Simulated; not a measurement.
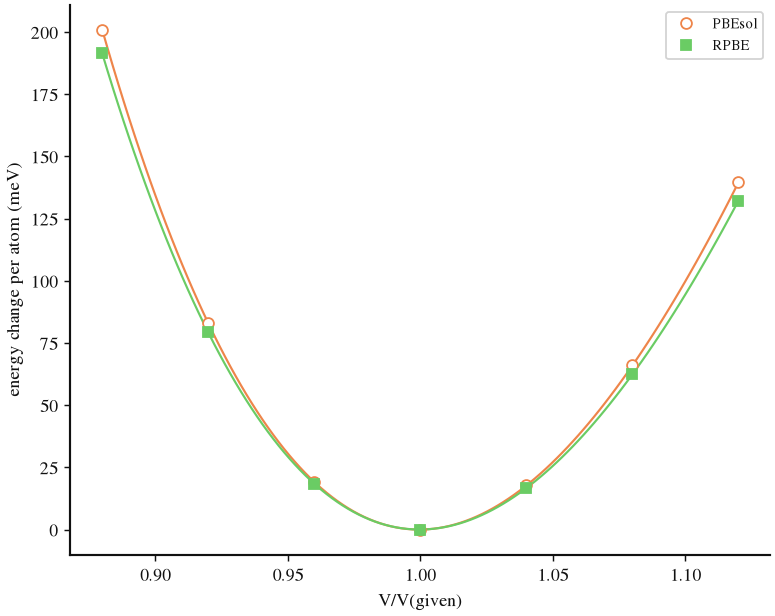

Computed with an electronic-structure code: plane-wave DFT, scalar-relativistic PAW made under PBE with cores redone for the functional, no dispersion; the given relaxed cell is scaled uniformly, energy at zero smearing counts from the unscaled cell, pressure at the given Fermi-Dirac smearing is positive in compression. All runs: no spin polarisation.

```tsv
setting	value
wave cutoff	420 eV
smearing width	0.1 eV
```

**Figure.** Energy change per atom against V/V(given), with one curve for each functional, for Ta (space group Fm-3m).

Settings that differ: PBEsol: k mesh 21×21×21; RPBE: k mesh 14×14×14; V(given) differs: PBEsol 18.21 Å³/atom, RPBE 19.16 Å³/atom.

The fitted equilibrium volumes, smallest first, are PBEsol 18.20, RPBE 19.15 Å³/atom. The fitted bulk moduli, smallest first, are RPBE 183, PBEsol 203 GPa.

Wall times: RPBE equation of state (7 runs), 0.73 to 1.1 s each; PBEsol equation of state (7 runs), 2.1 to 3 s each. They ran on 2 threads (processor not recorded). Each time covers all that its run computed. The program was a development build.
